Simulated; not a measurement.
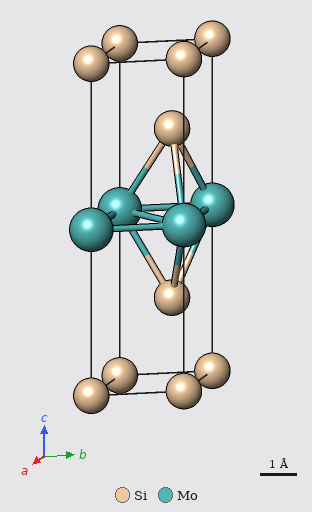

Crystalline Si3Mo (a generated structure, set up in P-6m2) (coarse preliminary run), before the relaxation. Style: ball-and-stick. Shown: the cell of the calculation, slightly off an axis.

Method: DFT PBE, scalar-relativistic, plane waves, PAW.

The input:
```yaml
crystal:
  lattice:
    - [2.64519236, 0.0, 0.0]
    - [-1.32259618, 2.29080379, 0.0]
    - [0.0, 0.0, 9.50304951]
  atoms:
    - { symbol: Si, position: [0.0, 0.0, 0.0] }
    - { symbol: Si, position: [0.33333333, 0.66666667, 0.7547884] }
    - { symbol: Si, position: [0.33333333, 0.66666667, 0.2452116] }
    - { symbol: Mo, position: [0.0, 0.0, 0.5] }
basis:
  ecutwfc: 420
kpoints:
  mp_grid: { grid: [6, 6, 2] }
hamiltonian:
  xc: pbe
scf:
  occupations: { method: gaussian, width: 0.1 }
  lower_state_search: "off"
output:
  forces: true
  stress: true
  eigenvalues: true
relax:
  adjacent_minimum: "off"
  f_tol: 0.04
  max_steps: 70
  cell: { stress_tol: 0.4 }
```

Command:
```bash
dft run input.yaml --threads 1 --pin off --max-ram 2560MiB --backend cpu --events-out ev --progress --plain --runs-dir out
```

Q: Where does the relaxation end?

A: The energy falls by 316 meV per atom in 6 accepted moves (8 points after the start). Largest force component: 0.7 eV/Å at the start, 0.022 eV/Å at the end. Pressure: 2.56 GPa at the start and 0.00 GPa at the end. The line search rejected the trial step at point 5 of the run, counted from 0. The SCF was repeated once at an unchanged geometry on a basis and grid sized afresh for the cell, which shifted the energy by 2.5 meV per atom at most. The largest moves relative to the cell, 0.064 Å, are those of Si2 and Si3. Si2 goes along −c. Mo stays in place. The volume changes by +3.6 %, with a = b 2.645 → 2.987 Å (+12.9 %), c 9.503 → 7.721 Å (−18.8 %). Near-neighbour distances that change, for instance: Mo4–Mo4 2.645 → 2.987 Å, Si1–Si1 2.645 → 2.987 Å, Si2–Mo4 2.863 → 2.568 Å. Bond angles that change, for instance: Mo4–Si2–Mo4 55.0° → 71.1°. The space group stays P-6m2 (No. 187). The run took 20 s on 1 thread of Intel(R) Xeon(R) Processor @ 2.70GHz (shared host), peak memory 0.35 GiB.

The structure at the end:

```xyz
4
Lattice="2.9872 0.0000 0.0000 -1.4936 2.5869 0.0000 0.0000 0.0000 7.7211" Properties=species:S:1:pos:R:3 pbc="T T T"
Si    0.0000    0.0000    7.7211
Si    0.0000    1.7246    5.7639
Si    0.0000    1.7246    1.9573
Mo    0.0000    0.0000    3.8606
```

The end point in the same view:

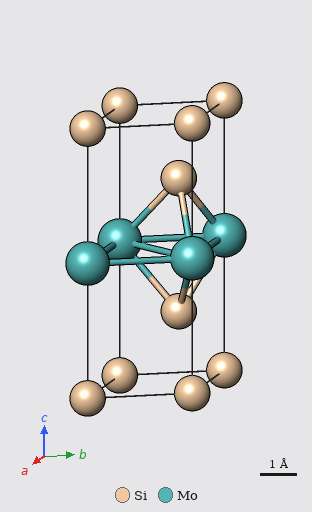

Limits of the set-up: the k-point mesh may be coarse for a cell with partly filled bands.
